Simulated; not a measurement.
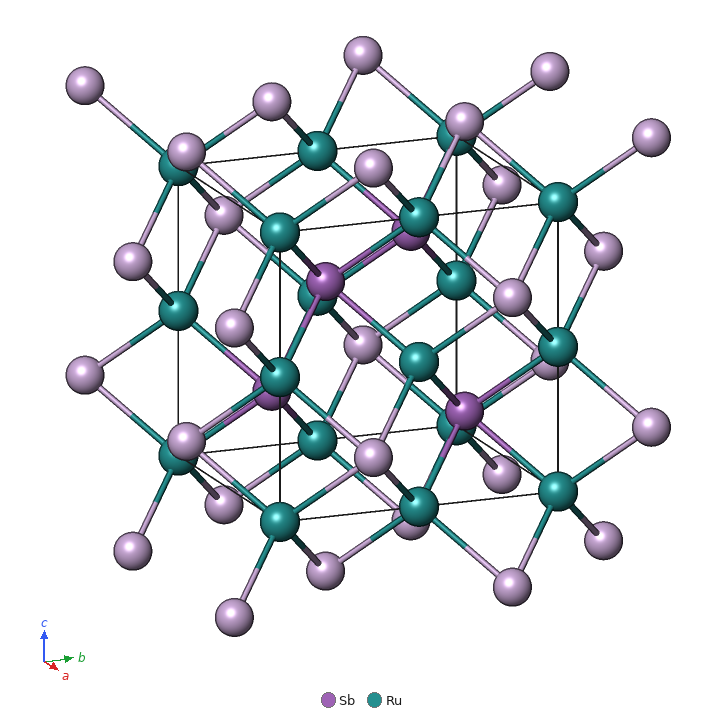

Structure drawing (ball-and-stick), viewed slightly off an axis. Lines trace the edges of the cell (the run's own, in a reduced setting). Outside the box, the atoms bonded to those within are drawn, in fainter colours.

```xyz
8
Lattice="0.0000 0.0000 -5.2532 -4.1575 -4.1575 0.0000 -4.1575 4.1575 0.0000" Properties=species:S:1:pos:R:3 pbc="T T T"
Sb   -4.1575   -2.0787   -4.0156
Sb   -4.1575    2.0787   -4.0156
Sb   -6.2362    0.0000   -1.2377
Sb   -2.0787    0.0000   -1.2377
Ru    0.0000    0.0000    0.0000
Ru   -4.1575    0.0000    0.0000
Ru   -6.2362   -2.0787    0.0000
Ru   -6.2362    2.0787    0.0000
```

Method: DFT, PAW plane waves, PBE; a cutoff energy of 420 eV, k-points about 0.27 Å⁻¹ apart, Fermi-Dirac smearing of 0.023 eV, collinear spins. The pressure of the cell is 25 GPa.

Q: What are the atomic charges by Bader's partition?

A: Sb +0.40 e; Ru -0.40 e.

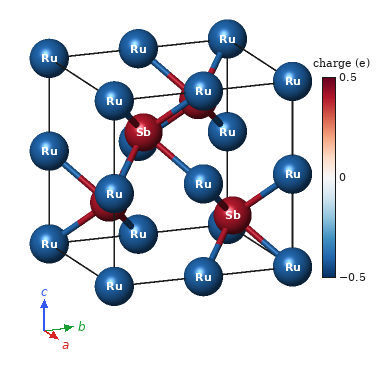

The atoms coloured by those charges.

The geometry is that of a generated cell, made by putting these elements into a known structure type (the compound may or may not exist in this form), without relaxation. A calculation with the program used it as input.

At this level of theory the cell isn't at rest (compressed, at 25 GPa and force components up to 4.0 eV/Å), so its distances can differ from those at equilibrium, the more so the softer the solid.

Timing: the run behind this (8 atoms in its input) took 1.7 min of wall time on one thread (processor not recorded). The program was a development build.
